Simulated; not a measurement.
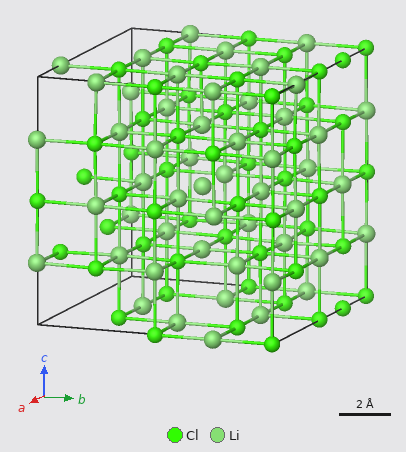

Starting structure of a defect cell of composition Cl₃₂Li₃₂. A ball-and-stick model of the cell of the calculation (origin shifted), seen slightly off an axis.

The calculation used an electronic-structure code, DFT, PBEsol, PAW, plane waves.

(plane-wave cutoff 420 eV; k-point mesh 1 × 1 × 1; mesh shifted by (0.25, 0.25, 0.25); no spin polarisation; atoms relaxed in a fixed cell; force threshold 0.03 eV/Å; at most 80 steps)

```
Cl Li
1.0
    10.13271    0.00000    0.00000
     0.00000   10.13271    0.00000
     0.00000    0.00000   10.13271
Cl Li
32 32
Direct
  0.24884 0.99909 0.00254
  0.24998 0.00114 0.50084
  0.25309 0.49730 0.99766
  0.75059 0.99806 0.00065
  0.74674 0.00078 0.50042
  0.75008 0.50082 0.99893
  0.75170 0.49979 0.49785
  0.00078 0.25141 0.99947
  0.99508 0.25051 0.49838
  0.99682 0.75107 0.99983
  0.99853 0.75376 0.50296
  0.50285 0.24865 0.00110
  0.49951 0.24985 0.49854
  0.49704 0.74918 0.99953
  0.50128 0.75411 0.49873
  0.99901 0.00048 0.24959
  0.99849 0.99921 0.74960
  0.99771 0.49981 0.24947
  0.99924 0.49995 0.75147
  0.50199 0.99983 0.24695
  0.50084 0.99340 0.75117
  0.50304 0.49896 0.24807
  0.50320 0.49998 0.75408
  0.99835 0.99860 0.99895
  0.25288 0.25329 0.24871
  0.24901 0.24938 0.75313
  0.25120 0.74848 0.25165
  0.24900 0.75024 0.74775
  0.74993 0.24980 0.24826
  0.74814 0.24459 0.75023
  0.75474 0.75207 0.25435
  0.75122 0.74756 0.75016
  0.24974 0.50330 0.50193
  0.00367 0.99892 0.49951
  0.99772 0.50058 0.99874
  0.00151 0.49802 0.50145
  0.49897 0.00070 0.99785
  0.49944 0.99874 0.49773
  0.50296 0.49691 0.00057
  0.50037 0.50065 0.50127
  0.24830 0.24847 0.99882
  0.24726 0.25059 0.49832
  0.25066 0.75020 0.00202
  0.24970 0.75232 0.50071
  0.74855 0.25103 0.99793
  0.75026 0.25035 0.50063
  0.74935 0.74622 0.99965
  0.74978 0.75121 0.49660
  0.24743 0.99925 0.25053
  0.25321 0.99701 0.74768
  0.25115 0.50120 0.24751
  0.24796 0.50047 0.74848
  0.75150 0.99973 0.25144
  0.75175 0.00047 0.74798
  0.74857 0.49856 0.25473
  0.75195 0.50243 0.74862
  0.99805 0.25063 0.25162
  0.00092 0.25267 0.75100
  0.00073 0.75124 0.24427
  0.99996 0.75166 0.75244
  0.50021 0.24989 0.25229
  0.50325 0.25195 0.75056
  0.50098 0.75001 0.25020
  0.50118 0.75236 0.75001
```

Predict the outcome.

Over 17 geometry steps the energy falls by 7.447 eV per cell of the calculation. The largest force component goes from 2.5 to 0.012 eV/Å. Li33 moves most: 1.86 Å along [−1 1 −1]. By element the largest moves are Li 1.86 Å, Cl 0.91 Å. The lattice vectors keep their values. Some distances before and after: Li33–Li40 2.540 → 4.173 Å, Li33–Li52 2.498 → 4.068 Å, Cl11–Li33 3.594 → 2.146 Å, Cl18–Li33 3.615 → 2.175 Å. New near contacts form: Cl11–Li33 (3.59 → 2.15 Å), Cl18–Li33 (3.61 → 2.18 Å), Cl24–Li45 (3.60 → 2.39 Å), Cl24–Li47 (3.59 → 2.46 Å). Near contacts open: Cl14–Li47 (2.56 → 3.33 Å), Cl19–Li58 (2.51 → 3.29 Å), Cl6–Li47 (2.49 → 3.32 Å). Among the angles between lasting bonds that change: Li45–Cl4–Li47 178.9° → 109.7°, Cl4–Li47–Cl10 88.6° → 148.9°, Cl8–Li58–Cl17 90.0° → 145.2°.

After the run, drawn alike:

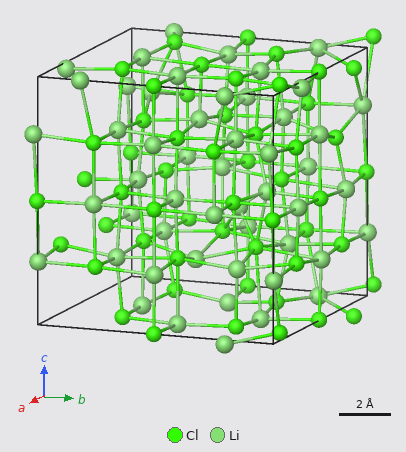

Cost: the PBEsol relaxation behind this (64 atoms in its input) took 2.3 min of wall time on 7 threads of Arm Neoverse V2. Launch command: `dft run in.yaml --threads 7 --pin off --max-ram 13300MiB --runs-dir r --events-out ev --progress --plain`. The host was shared, so the time is rough. The program was a development build.
